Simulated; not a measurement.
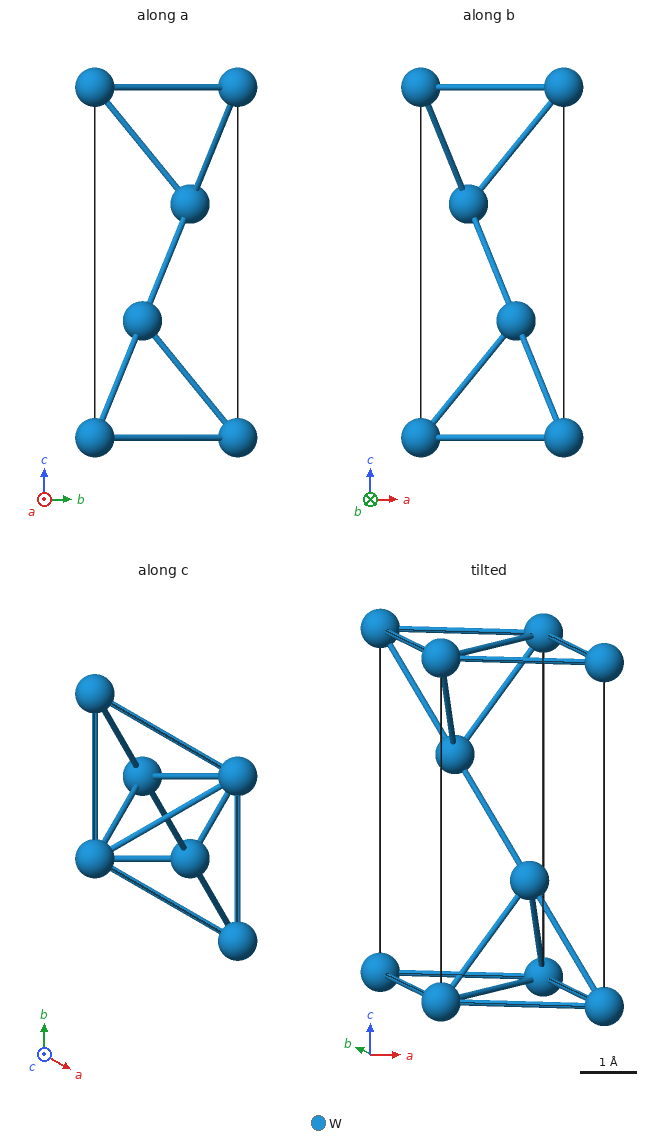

A ball-and-stick picture of a crystal structure, seen along the a axis, along the b axis, along the c axis and slightly off an axis. Atoms at the boundary of the conventional unit cell (the box) are drawn once for each face, edge or corner they touch.

Lattice parameters: a = 2.9864 Å, b = 2.9864 Å, c = 6.3469 Å, α = 90.000°, β = 90.000°, γ = 120.000°.

**Put the structure into a CIF in P1 with every atom of the cell.**

```cif
data_structure
_symmetry_space_group_name_H-M 'P 1'
_symmetry_Int_Tables_number 1
_cell_length_a 2.9864
_cell_length_b 2.9864
_cell_length_c 6.3469
_cell_angle_alpha 90.000
_cell_angle_beta 90.000
_cell_angle_gamma 120.000
_cell_volume 49.02
loop_
_atom_site_label
_atom_site_type_symbol
_atom_site_fract_x
_atom_site_fract_y
_atom_site_fract_z
_atom_site_occupancy
W1 W 0.0000 0.0000 0.0000 1
W2 W 0.6667 0.3333 0.3333 1
W3 W 0.3333 0.6667 0.6667 1
```

The structure was taken from a structure type filled with this element by a generator (whether the element takes this form wasn't checked). Relaxation method: DFT r2SCAN, scalar-relativistic, plane waves, PAW.

Time and hardware: the r2SCAN cell relaxation behind this needed 2.9 min on one thread (processor not recorded). The program was a development build.
